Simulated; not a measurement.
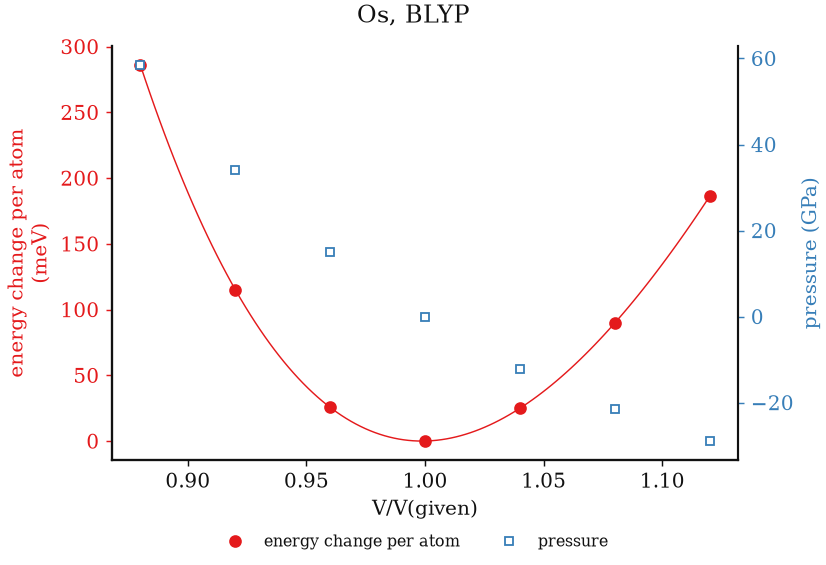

Caption: Energy change per atom and pressure against V/V(given) for Os, space group Fm-3m (No. 225).

V(given) is 14.98 Å³/atom.

A third-order Birch–Murnaghan fit gives V0 = 14.97 Å³/atom, B0 = 338 GPa and B′ = 4.9. The energy change per atom is 286 meV at V/V(given) 0.88 and 186 meV at 1.12; the lowest computed point is at V/V(given) 1.00 (0 meV), in a single well. The pressure falls from 58.44 GPa at V/V(given) 0.88 to −28.95 GPa at 1.12, and changes sign near 1.00.

Calculation: plane-wave DFT, scalar-relativistic PAW made under PBE with cores redone for the functional, no dispersion; the given relaxed cell is scaled uniformly, energy at zero smearing counts from the unscaled cell, pressure at the given Fermi-Dirac smearing is positive in compression. Level: BLYP, no spin polarisation.

wave cutoff 420 eV; smearing width 0.1 eV; k mesh 16×16×16.

Cell as given: a = 2.767 Å, b = 2.767 Å, c = 2.767 Å, α = 60.00°, β = 60.00°, γ = 60.00°; 1 atom.

Input of one of the runs behind the figure:
```
crystal:
  lattice:
    - [0.0, 1.9303277222, 1.9303277222]
    - [1.9303277222, 0.0, 1.9303277222]
    - [1.9303277222, 1.9303277222, 0.0]
  atoms:
    - { symbol: Os, position: [0.0, 0.0, 0.0] }
hamiltonian:
  xc: blyp
  pseudopotentials:
    kind: paw
    paw:
      Os: "pseudopotentials/Os.paw"
basis:
  ecutwfc: 420
  fft_grid_basis: typed
kpoints:
  mp_grid: { grid: [16, 16, 16], shift: [0, 0, 0] }
magnetization:
  spin_polarized: false
scf:
  occupations: { method: fermi_dirac, width: 0.1 }
  lower_state_search: "off"
output:
  stress: true
```

Cost: 7 timed runs behind this (BLYP equation of state) took 0.74 to 0.97 s of wall time each (median 0.8 s), on 2 threads (processor not recorded). The program was a development build.
